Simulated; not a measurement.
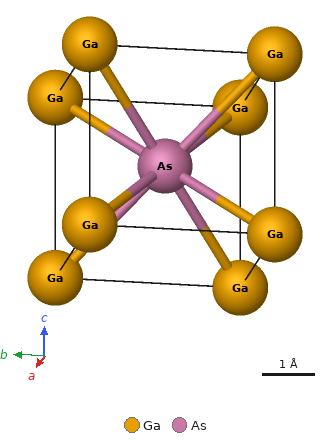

The structure as given in the input (ball-and-stick view of the cell of the calculation, seen at an oblique angle). Near neighbours in the crystal (not all of them lie inside the picture): Ga has 8 As at 3.14 Å; As has 8 Ga at 3.14 Å.

Geometry relaxation, with input and output: GaAs

GaAs (2 atoms in the cell), computed with DFT, PBEsol, plane waves, PAW, no spin polarisation.

The structure was built on a prototype by a generator.

### What the program printed
```
Engine: dft, aarch64-unknown-linux-gnu
Pseudopotentials: kind: paw
Pseudopotential: Ga, paw, valence charge 13, recommended cutoff 420 eV (normal), Ga.paw
Pseudopotential: As, paw, valence charge 15, recommended cutoff 420 eV (normal), As.paw
Functional definition: PBEsol
  exchange = pbesol_x
  correlation = pbesol_c
Crystal: 2 atoms, lattice volume = 47.532 Å³
Basis set: ecut = 420 eV, 925 PW (Γ), exchange–correlation on 50×50×50 points (8 copies of the dense FFT grid, shifted against one another)
Bands: 18, of which v1, the nominal top of the filled ones, is band 14 counted from 1 (13 counted from 0)
Symmetry: 48 space group operations
Space group: Pm-3m (ITA 221), of the structure as read, at distance tolerance 3.6e-5 Å
k-points: 20 of 216
Non-local potential: Ga, projectors of the file, l = 0: 2, l = 1: 2, l = 2: 3, l = 3: 1
Non-local potential: As, projectors of the file, l = 0: 2, l = 1: 2, l = 2: 3, l = 3: 1
PAW form: soft (Blöchl's): semilocal exchange-correlation on the pseudo side does not see the compensation charge
PAW frozen core: Ga, regenerated for the run's functional, and the local potential with it (the file was generated under x = pbe(κ = 0.804, μ = 0.2195149727645171), c = pbe(β = 0.06672455060314922))
PAW frozen core: As, regenerated for the run's functional, and the local potential with it (the file was generated under x = pbe(κ = 0.804, μ = 0.2195149727645171), c = pbe(β = 0.06672455060314922))
PAW one-centre angular grid: Ga, 590 points (default); XC on 64 Gauss nodes
PAW one-centre angular grid: As, 590 points (default); XC on 64 Gauss nodes
Initial density: superposition of atomic densities (neutral atoms: chi_scale 0, normalization atom), corrected by the library's trained network
Initial wavefunctions: pseudopotential atomic-orbital guess
Functional: x = pbesol(κ = 0.804, μ = 0.12345679012345678), c = pbesol(β = 0.046)
SCF iter   1: F=—  HF=-8555.406819 eV  |F-HF|=—  |Δ(HF+E_count)|=         —  Δρ=1.05e-3  dr2=3.12e-4  ethr=1.77e-3  ⟨swp⟩=5.8  Hψ=3649  notcnv=0  defer=6
automatic band count: the SCF goes on with 22 bands, as 18 were too few: the levels above may hold too much charge
preconditioner: auto → Kerker (q_TF=auto, 2.498 Å⁻¹)  [metal: Δε(μ)=0.083 eV  Ē_g=17.439 eV  σ=0.030 eV  W_gap=0.49  n_scr=18 (ndim 8)  ℏωp=22.9 eV  f_vac=0.000  D(μ)=1.89/eV (n_scr^D=18)]
SCF iter   2: F=—  HF=-8555.406164 eV  |F-HF|=—  |Δ(HF+E_count)|=   6.54e-4  Δρ=5.74e-4  dr2=1.15e-4  ethr=1.12e-6  ⟨swp⟩=2.0  Hψ=896  notcnv=0  defer=27
SCF iter   3: F=—  HF=-8555.406164 eV  |F-HF|=—  |Δ(HF+E_count)|=   2.63e-7  Δρ=2.17e-4  dr2=2.07e-5  ethr=4.09e-7  ⟨swp⟩=2.0  Hψ=624  notcnv=0  defer=27
SCF iter   4: F=—  HF=-8555.406159 eV  |F-HF|=—  |Δ(HF+E_count)|=   5.19e-6  Δρ=8.08e-5  dr2=4.23e-6  ethr=7.40e-8  ⟨swp⟩=2.4  Hψ=654  notcnv=0  defer=27
SCF iter   5: F=—  HF=-8555.406156 eV  |F-HF|=—  |Δ(HF+E_count)|=   2.71e-6  Δρ=2.37e-5  dr2=2.93e-7  ethr=1.51e-8  ⟨swp⟩=2.0  Hψ=673  notcnv=0  defer=27
SCF iter   6: F=—  HF=-8555.406156 eV  |F-HF|=—  |Δ(HF+E_count)|=   2.05e-7  Δρ=2.92e-5  dr2=2.29e-7  ethr=3.57e-10  ⟨swp⟩=4.0  Hψ=1360  notcnv=0
SCF iter   7: F=-8555.406156 eV  HF=-8555.406156 eV  |F-HF|=5.19e-8  |Δ(HF+E_count)|=   2.12e-7  Δρ=8.09e-6  dr2=2.02e-8  ethr=3.57e-10  ⟨swp⟩=2.7  Hψ=1495  notcnv=0
SCF 1 converged in 7 iterations: F = -8555.406156 eV  dr2 = 2.02e-8
  greatest PAW one-centre occupation: 0.999 electrons in one spin orbital (limit 2), on the As atom at site 1 (counted from 0), in its partial waves of l = 2
relax step   1: F+E_penalty+E_count = -8555.40615620 eV  Δ(F+E_penalty+E_count) = +0.000e0 eV  max|allowed force component| = 3.418e-30 eV/Å  Δτ_max = 0.0000 Å  P = -10.644 GPa  Ω = 47.532 Å³  (7 SCF iters, dr2 threshold 1.00e-7 eV, accepted)
Crystal: 2 atoms, lattice volume = 40.914 Å³
Basis set: ecut = 420 eV, 799 PW (Γ), exchange–correlation on 50×50×50 points (8 copies of the dense FFT grid, shifted against one another)
Bands: 22, of which v1, the nominal top of the filled ones, is band 14 counted from 1 (13 counted from 0)
Initial density: handed on by an earlier stage of this run
Initial wavefunctions: those handed on with the density
iter 1 solved again at ethr=9.50e-6 eV; its pass at ethr=3.10e-3 eV (dr2=2.66e-3 eV) is discarded
SCF iter   1: F=—  HF=-8555.789811 eV  |F-HF|=—  |Δ(HF+E_count)|=         —  Δρ=2.99e-3  dr2=2.62e-3  ethr=9.50e-6  ⟨swp⟩=2.1  Hψ=2719  notcnv=0
preconditioner: auto → none  [insulator: Δε(μ)=0.130 eV  Ē_g=18.338 eV  σ=0.030 eV  W_gap=0.75  n_scr=6 (ndim 8)  ℏωp=24.6 eV  f_vac=0.000  D(μ)=1.49/eV (n_scr^D=6)  ε∞_Penn≈2.8]
SCF iter   2: F=—  HF=-8555.789203 eV  |F-HF|=—  |Δ(HF+E_count)|=   6.08e-4  Δρ=1.25e-3  dr2=2.79e-4  ethr=9.34e-6  ⟨swp⟩=2.1  Hψ=636  notcnv=0
SCF iter   3: F=—  HF=-8555.789173 eV  |F-HF|=—  |Δ(HF+E_count)|=   2.95e-5  Δρ=5.76e-4  dr2=6.90e-5  ethr=9.97e-7  ⟨swp⟩=2.0  Hψ=698  notcnv=0
SCF iter   4: F=—  HF=-8555.789164 eV  |F-HF|=—  |Δ(HF+E_count)|=   9.03e-6  Δρ=7.24e-5  dr2=1.49e-6  ethr=2.46e-7  ⟨swp⟩=2.0  Hψ=609  notcnv=0
SCF iter   5: F=-8555.789164 eV  HF=-8555.789164 eV  |F-HF|=6.02e-8  |Δ(HF+E_count)|=   4.77e-7  Δρ=1.84e-5  dr2=1.33e-7  ethr=7.14e-10  ⟨swp⟩=4.0  Hψ=1279  notcnv=0
SCF 2 converged in 5 iterations: F = -8555.789164 eV  dr2 = 1.33e-7
relax step   2: F+E_penalty+E_count = -8555.78916370 eV  Δ(F+E_penalty+E_count) = -3.830e-1 eV  max|allowed force component| = 3.616e-31 eV/Å  Δτ_max = 0.0000 Å  P = -6.898 GPa  Ω = 40.914 Å³  energy of the carried Pulay correction = +1.096e-3 eV  (5 SCF iters, dr2 threshold 2.00e-7 eV, accepted)
Crystal: 2 atoms, lattice volume = 34.940 Å³
Basis set: ecut = 420 eV, 691 PW (Γ), exchange–correlation on 50×50×50 points (8 copies of the dense FFT grid, shifted against one another)
iter 1 solved again at ethr=6.22e-6 eV; its pass at ethr=3.10e-3 eV (dr2=1.74e-3 eV) is discarded
SCF iter   1: F=—  HF=-8555.897005 eV  |F-HF|=—  |Δ(HF+E_count)|=         —  Δρ=3.03e-3  dr2=1.72e-3  ethr=6.22e-6  ⟨swp⟩=2.0  Hψ=2834  notcnv=0
preconditioner: auto → none  [insulator: Δε(μ)=0.086 eV  Ē_g=19.364 eV  σ=0.030 eV  W_gap=0.55  n_scr=6 (ndim 8)  ℏωp=26.7 eV  f_vac=0.000  D(μ)=1.78/eV (n_scr^D=18)  ε∞_Penn≈2.9]
SCF iter   2: F=—  HF=-8555.897173 eV  |F-HF|=—  |Δ(HF+E_count)|=   1.68e-4  Δρ=1.44e-3  dr2=3.72e-4  ethr=6.15e-6  ⟨swp⟩=2.0  Hψ=564  notcnv=0
SCF iter   3: F=—  HF=-8555.897304 eV  |F-HF|=—  |Δ(HF+E_count)|=   1.31e-4  Δρ=1.60e-4  dr2=5.56e-6  ethr=1.33e-6  ⟨swp⟩=2.8  Hψ=813  notcnv=0
SCF iter   4: F=—  HF=-8555.897305 eV  |F-HF|=—  |Δ(HF+E_count)|=   7.84e-7  Δρ=6.59e-5  dr2=8.03e-7  ethr=1.98e-8  ⟨swp⟩=2.0  Hψ=722  notcnv=0
iter 5 did not close the SCF: its close was put off for the readings that it lacked (scf_convergence_deferred on its scf_iter line)
SCF iter   5: F=-8555.897304 eV  HF=-8555.897304 eV  |F-HF|=1.02e-7  |Δ(HF+E_count)|=   4.74e-7  Δρ=1.70e-5  dr2=4.76e-8  ethr=2.87e-9  ⟨swp⟩=2.0  Hψ=552  notcnv=0
SCF iter   6: F=-8555.897304 eV  HF=-8555.897304 eV  |F-HF|=1.37e-9  |Δ(HF+E_count)|=   3.39e-8  Δρ=3.72e-6  dr2=2.00e-9  ethr=1.70e-10  ⟨swp⟩=2.0  Hψ=1381  notcnv=0
SCF 3 converged in 6 iterations: F = -8555.897304 eV  dr2 = 2.00e-9
relax step   3: F+E_penalty+E_count = -8555.89730418 eV  Δ(F+E_penalty+E_count) = -1.081e-1 eV  max|allowed force component| = 9.861e-32 eV/Å  Δτ_max = 0.0000 Å  P = +2.759 GPa  Ω = 34.940 Å³  energy of the carried Pulay correction = +2.238e-3 eV  (6 SCF iters, dr2 threshold 2.00e-7 eV, accepted)
Crystal: 2 atoms, lattice volume = 36.461 Å³
Basis set: ecut = 420 eV, 739 PW (Γ), exchange–correlation on 50×50×50 points (8 copies of the dense FFT grid, shifted against one another)
iter 1 solved again at ethr=1.01e-6 eV; its pass at ethr=3.10e-3 eV (dr2=2.82e-4 eV) is discarded
SCF iter   1: F=—  HF=-8555.906343 eV  |F-HF|=—  |Δ(HF+E_count)|=         —  Δρ=8.51e-4  dr2=2.83e-4  ethr=1.01e-6  ⟨swp⟩=1.9  Hψ=2556  notcnv=0
preconditioner: auto → none  [metal: Δε(μ)=0.064 eV  Ē_g=19.057 eV  σ=0.030 eV  W_gap=0.45  n_scr=6 (ndim 8)  ℏωp=26.1 eV  f_vac=0.000  D(μ)=1.86/eV (n_scr^D=18)]
SCF iter   2: F=—  HF=-8555.906302 eV  |F-HF|=—  |Δ(HF+E_count)|=   4.08e-5  Δρ=3.42e-4  dr2=2.57e-5  ethr=1.01e-6  ⟨swp⟩=2.1  Hψ=603  notcnv=0
SCF iter   3: F=—  HF=-8555.906320 eV  |F-HF|=—  |Δ(HF+E_count)|=   1.82e-5  Δρ=1.62e-4  dr2=5.14e-6  ethr=9.17e-8  ⟨swp⟩=2.0  Hψ=707  notcnv=0
SCF iter   4: F=—  HF=-8555.906322 eV  |F-HF|=—  |Δ(HF+E_count)|=   2.03e-6  Δρ=3.67e-5  dr2=2.83e-7  ethr=1.84e-8  ⟨swp⟩=2.1  Hψ=621  notcnv=0
SCF iter   5: F=-8555.906322 eV  HF=-8555.906322 eV  |F-HF|=1.50e-8  |Δ(HF+E_count)|=   9.01e-8  Δρ=6.40e-6  dr2=1.60e-8  ethr=7.14e-10  ⟨swp⟩=4.0  Hψ=1228  notcnv=0
SCF 4 converged in 5 iterations: F = -8555.906322 eV  dr2 = 1.60e-8
relax step   4: F+E_penalty+E_count = -8555.90632198 eV  Δ(F+E_penalty+E_count) = -9.018e-3 eV  max|allowed force component| = 9.532e-31 eV/Å  Δτ_max = 0.0000 Å  P = -0.691 GPa  Ω = 36.461 Å³  energy of the carried Pulay correction = +1.932e-3 eV  (5 SCF iters, dr2 threshold 2.00e-7 eV, accepted)
Crystal: 2 atoms, lattice volume = 36.130 Å³
iter 1 solved again at ethr=2.39e-8 eV; its pass at ethr=3.10e-3 eV (dr2=6.70e-6 eV) is discarded
SCF iter   1: F=—  HF=-8555.907096 eV  |F-HF|=—  |Δ(HF+E_count)|=         —  Δρ=1.63e-4  dr2=7.59e-6  ethr=2.39e-8  ⟨swp⟩=2.4  Hψ=2312  notcnv=0
preconditioner: auto → none  [metal: Δε(μ)=0.070 eV  Ē_g=19.127 eV  σ=0.030 eV  W_gap=0.49  n_scr=6 (ndim 8)  ℏωp=26.2 eV  f_vac=0.000  D(μ)=1.79/eV (n_scr^D=18)]
SCF iter   2: F=—  HF=-8555.907101 eV  |F-HF|=—  |Δ(HF+E_count)|=   5.84e-6  Δρ=7.24e-5  dr2=1.06e-6  ethr=2.39e-8  ⟨swp⟩=1.9  Hψ=480  notcnv=0
SCF iter   3: F=-8555.907102 eV  HF=-8555.907102 eV  |F-HF|=1.51e-7  |Δ(HF+E_count)|=   4.80e-7  Δρ=2.79e-5  dr2=1.99e-7  ethr=7.14e-10  ⟨swp⟩=4.0  Hψ=1316  notcnv=0
SCF 5 converged in 3 iterations: F = -8555.907102 eV  dr2 = 1.99e-7
relax step   5: F+E_penalty+E_count = -8555.90710175 eV  Δ(F+E_penalty+E_count) = -7.798e-4 eV  max|allowed force component| = 5.916e-31 eV/Å  Δτ_max = 0.0000 Å  P = +0.005 GPa  Ω = 36.130 Å³  energy of the carried Pulay correction = +1.997e-3 eV  (3 SCF iters, dr2 threshold 2.00e-7 eV, accepted)
Basis set: ecut = 420 eV, 739 PW (Γ), exchange–correlation on 48×48×48 points (8 copies of the dense FFT grid, shifted against one another)
Initial wavefunctions: pseudopotential atomic-orbital guess (no wavefunctions were taken with the density)
iter 1 solved again at ethr=3.89e-8 eV; its pass at ethr=3.10e-3 eV (dr2=1.09e-5 eV) is discarded
SCF iter   1: F=—  HF=-8555.905332 eV  |F-HF|=—  |Δ(HF+E_count)|=         —  Δρ=2.37e-4  dr2=7.01e-6  ethr=3.89e-8  ⟨swp⟩=3.0  Hψ=3043  notcnv=0
SCF iter   2: F=—  HF=-8555.905325 eV  |F-HF|=—  |Δ(HF+E_count)|=   6.23e-6  Δρ=2.10e-4  dr2=6.84e-6  ethr=2.50e-8  ⟨swp⟩=2.0  Hψ=655  notcnv=0
SCF iter   3: F=—  HF=-8555.905322 eV  |F-HF|=—  |Δ(HF+E_count)|=   3.44e-6  Δρ=3.30e-5  dr2=4.34e-7  ethr=2.44e-8  ⟨swp⟩=2.0  Hψ=609  notcnv=0
SCF iter   4: F=—  HF=-8555.905324 eV  |F-HF|=—  |Δ(HF+E_count)|=   1.88e-6  Δρ=1.08e-5  dr2=2.93e-8  ethr=1.55e-9  ⟨swp⟩=2.0  Hψ=624  notcnv=0
SCF iter   5: F=—  HF=-8555.905324 eV  |F-HF|=—  |Δ(HF+E_count)|=   4.38e-9  Δρ=3.72e-6  dr2=2.60e-9  ethr=1.05e-10  ⟨swp⟩=2.0  Hψ=715  notcnv=0
SCF iter   6: F=-8555.905324 eV  HF=-8555.905324 eV  |F-HF|=5.46e-12  |Δ(HF+E_count)|=  7.00e-10  Δρ=1.84e-7  dr2=7.21e-12  ethr=1.00e-12  ⟨swp⟩=4.0  Hψ=1882  notcnv=0
SCF 6 converged in 6 iterations: F = -8555.905324 eV  dr2 = 7.21e-12
relax step   6: F+E_penalty+E_count = -8555.90532378 eV  Δ(F+E_penalty+E_count) = +1.778e-3 eV  max|allowed force component| = 1.052e-30 eV/Å  Δτ_max = 0.0000 Å  P = -0.013 GPa  Ω = 36.130 Å³  stress off target by 1.26e-2 GPa  SCF on the basis re-selected at this cell (its energy is not comparable with the rows above)  (6 SCF iters)
```

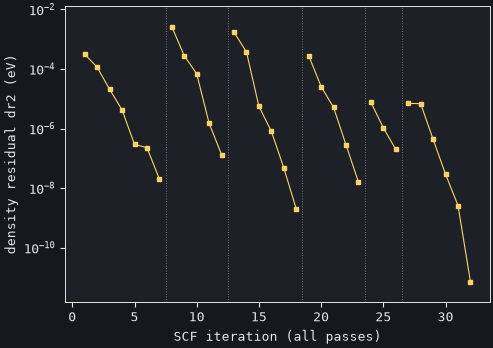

Convergence of the self-consistent field: density residual dr2 against the SCF iteration. The dotted lines part the SCF passes of the relaxation: geometry steps, rejected trials and re-solves on a re-selected basis. The 6 passes take 3 to 7 iterations each, 32 in all.

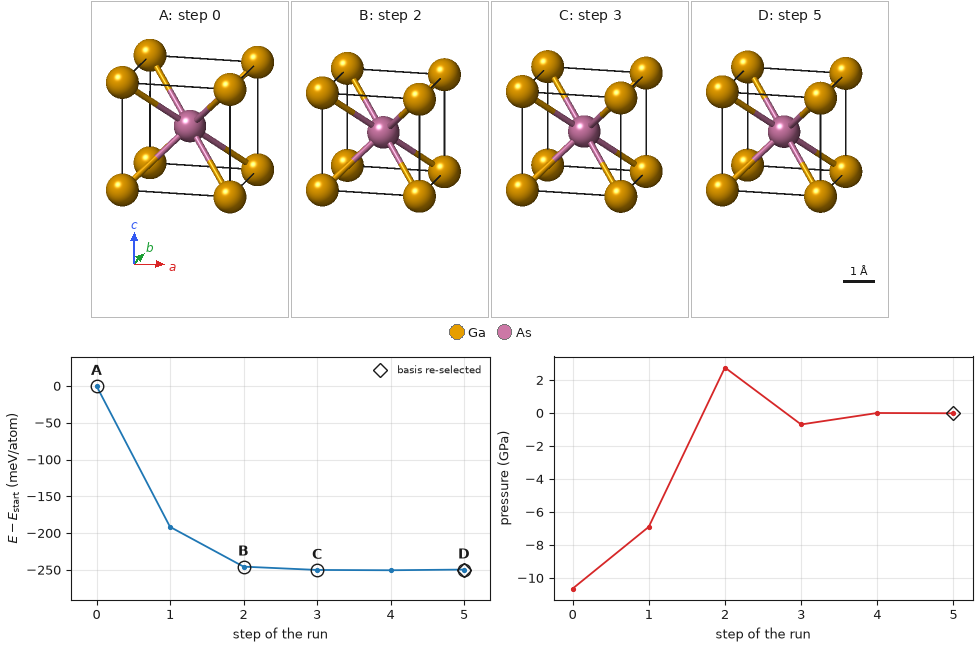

Frames of the relaxation (ball-and-stick view of the cell of the calculation, seen slightly off an axis) above the curves, on which the letters mark them (the first geometry is step 0 here and step 1 in the log).

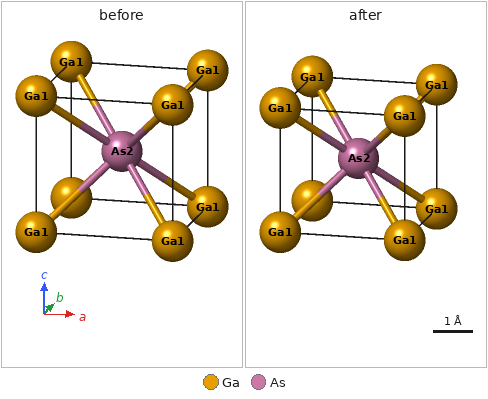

Before (left) and after (right) the relaxation, at one scale (ball-and-stick view of the cell of the calculation, seen slightly off an axis). No atom moves by more than 0.005 Å relative to the cell. The drawn cell changes as follows: a = b = c 3.622 → 3.306 Å (−8.7 %); the volume changes by −24.0 %. Among the contacts that change: Ga1–As2 3.137 → 2.863 Å. The space group stays Pm-3m (No. 221). The energy falls by 250 meV per atom in 4 geometry steps. All forces vanish by symmetry, so only the cell relaxes. The pressure goes from −10.64 to −0.01 GPa. A last SCF at the same geometry on a re-selected plane-wave basis shifts the energy by +0.9 meV per atom. (Atoms are counted from 1 in the order of the input.)

```
basis re-selected at this cell: Δ(F+E_penalty+E_count) = +1.778e-3 eV, ΔP = -0.017 GPa vs the last step (what re-selecting the basis moved, of the pressure what is left beyond the Pulay correction that the steps carried, after the strain that the cell walked since its last selection, with what the two solves' SCF thresholds leave and, on support functions, any second-order correction that the steps lacked; it is no measure of the basis error at this ecutwfc). The dense FFT grid was sized anew with the basis: this SCF ran on 24×24×24 points, the steps before it on 25×25×25, so part of this shift can come from that change (see relax.cell in the input reference). This SCF's stress stands 1.26e-2 GPa from its target on what of the cell is left free (relax.cell.stress_tol is 5.00e-2 GPa) and its largest allowed force component is 1.05e-30 eV/Å (relax.f_tol is 1.00e-2 eV/Å): within both
SCF converged after 6 iterations
Free energy (F): -8555.905324 eV
Harris-Foulkes:  -8555.905324 eV  (|F-HF|=5.46e-12)
Internal energy: -8555.900280 eV  (E = F + TS)
E sigma→0 (E₀):  -8555.902802 eV
Entropy (-TS):   -0.005044 eV (-2.522 meV/atom)
Fermi energy:    11.580582 eV
--- Per-component energies (eV) ---
  E_band       = -226.240646
  E_kinetic    = 218.116714
  E_local      = -3169.497825  (includes V_loc(G=0)·N_el)
  E_nonlocal   = -244.697754
  E_hartree    = 1641.092957
  E_xc         = -148.117471
  E_vxc        = -138.257848  (∫ρ·V_xc dr)
  E_paw        = -3738.855983  (= ΣΔE_a)
  E_vpaw       = -174.089740  (= ΣTr[D̂ρ^β])
  E_aug_tail   = -0.000079  (compensation charges beyond the density's cutoff)
  E_ewald      = -3115.770246
  E_core_change = 1.829407  (= ΣΔE_core)
  E_smearing   = -0.005044  (= −TS)
  E_closure    = -0.000000  (closes the sum)
  Σ components = -8555.905324   (vs F -8555.905324, Δ=0.00e0)
--- Forces (eV/Å), atoms counted from 1 ---
  atom   1  Ga     0.00000000     0.00000000    -0.00000000
  atom   2  As     0.00000000     0.00000000    -0.00000000
  max |Σ_I F_I| component: 2.37e-30 eV/Å
--- Stress (GPa, compression-positive) ---
       -0.012625      -0.000000      -0.000000
       -0.000000      -0.012625       0.000000
       -0.000000       0.000000      -0.012625
  P = ⅓ Tr σ = -0.0126 GPa (-0.126 kbar)
--- Relaxed structure (5 steps of the walk, 5 accepted, 1 SCFs on fresh bases) ---
  F+E_penalty+E_count = -8555.90532378 eV   max|allowed force component| = 1.052e-30 eV/Å   (the final SCF, on the basis selected at the relaxed cell)
  cell:  # Å, volume = 36.1301 Å³
    - [3.30590103959881, 1.0367922867284619e-32, -1.5086451231033347e-33]
    - [6.259272319258517e-33, 3.30590103959881, 2.5679065925163143e-34]
    - [5.4568015090971685e-34, 0.0, 3.30590103959881]
  atoms:
    - { symbol: Ga, position: [-4.962292136411621e-34, 3.544494383153229e-35, -3.544494383151205e-35] }
    - { symbol: As, position: [0.5000000000000001, 0.5000000000000001, 0.5000000000000001] }
```

### Trajectory as extended XYZ (Å, eV, eV/Å), 6 frames, from step=1 to step=6
```
2
Lattice="3.6224 0.0000 0.0000 0.0000 3.6224 0.0000 0.0000 0.0000 3.6224" Properties=species:S:1:pos:R:3:forces:R:3 step=1 energy=-8555.40616 pressure_GPa=-10.64
Ga    0.0000    0.0000    0.0000    0.0000   0.0000   0.0000
As    1.8112    1.8112    1.8112    0.0000   0.0000   0.0000
2
Lattice="3.4458 0.0000 0.0000 0.0000 3.4458 0.0000 0.0000 0.0000 3.4458" Properties=species:S:1:pos:R:3:forces:R:3 step=2 energy=-8555.78916 pressure_GPa=-6.90
Ga    0.0000    0.0000    0.0000    0.0000   0.0000   0.0000
As    1.7229    1.7229    1.7229    0.0000   0.0000   0.0000
2
Lattice="3.2692 0.0000 0.0000 0.0000 3.2692 0.0000 0.0000 0.0000 3.2692" Properties=species:S:1:pos:R:3:forces:R:3 step=3 energy=-8555.89730 pressure_GPa=2.76
Ga    0.0000    0.0000    0.0000    0.0000   0.0000   0.0000
As    1.6346    1.6346    1.6346    0.0000   0.0000   0.0000
2
Lattice="3.3160 0.0000 0.0000 0.0000 3.3160 0.0000 0.0000 0.0000 3.3160" Properties=species:S:1:pos:R:3:forces:R:3 step=4 energy=-8555.90632 pressure_GPa=-0.69
Ga    0.0000    0.0000    0.0000    0.0000   0.0000   0.0000
As    1.6580    1.6580    1.6580    0.0000   0.0000   0.0000
2
Lattice="3.3059 0.0000 0.0000 0.0000 3.3059 0.0000 0.0000 0.0000 3.3059" Properties=species:S:1:pos:R:3:forces:R:3 step=5 energy=-8555.90710 pressure_GPa=0.00
Ga    0.0000    0.0000    0.0000    0.0000   0.0000   0.0000
As    1.6530    1.6530    1.6530    0.0000   0.0000   0.0000
2
Lattice="3.3059 0.0000 0.0000 0.0000 3.3059 0.0000 0.0000 0.0000 3.3059" Properties=species:S:1:pos:R:3:forces:R:3 step=6 energy=-8555.90532 pressure_GPa=-0.01
Ga    0.0000    0.0000    0.0000    0.0000   0.0000   0.0000
As    1.6530    1.6530    1.6530    0.0000   0.0000   0.0000
```

This output came from the following input.

### The input
```yaml
crystal:
  lattice:
    - [3.62238773, 0.0, 0.0]
    - [0.0, 3.62238773, 0.0]
    - [0.0, 0.0, 3.62238773]
  atoms:
    - { symbol: Ga, position: [0.0, 0.0, 0.0] }
    - { symbol: As, position: [0.5, 0.5, 0.5] }
kpoints:
  mp_grid: { grid: [6, 6, 6] }
hamiltonian:
  xc: pbesol
scf:
  occupations: { method: fermi_dirac, width: 0.03 }
relax:
  f_tol: 0.01
  cell: {}
  max_steps: 120
```

Launch command:
```bash
dft run input.yaml --threads 2 --pin off --max-ram 2211MiB --backend cpu --events-out ev --progress --plain --runs-dir out
```

### Key numbers

```tsv
quantity	value
outcome	converged
space group (tolerance 0.01 Å)	Pm-3m (221)
electrons treated	28
free energy	−8555.9053 eV
Fermi energy	11.581 eV
pressure	−0.01 GPa
final volume	36.13 Å³
largest force (length of the vector) at the end	under 0.001 eV/Å
final cell	a = 3.306 Å, b = 3.306 Å, c = 3.306 Å, α = 90.00°, β = 90.00°, γ = 90.00°
hardware	2 threads of Arm Neoverse V1, 24 GiB of memory available, shared host
wall time	3.9 s (CPU time 7.1 s)
peak memory	0.32 GiB
```
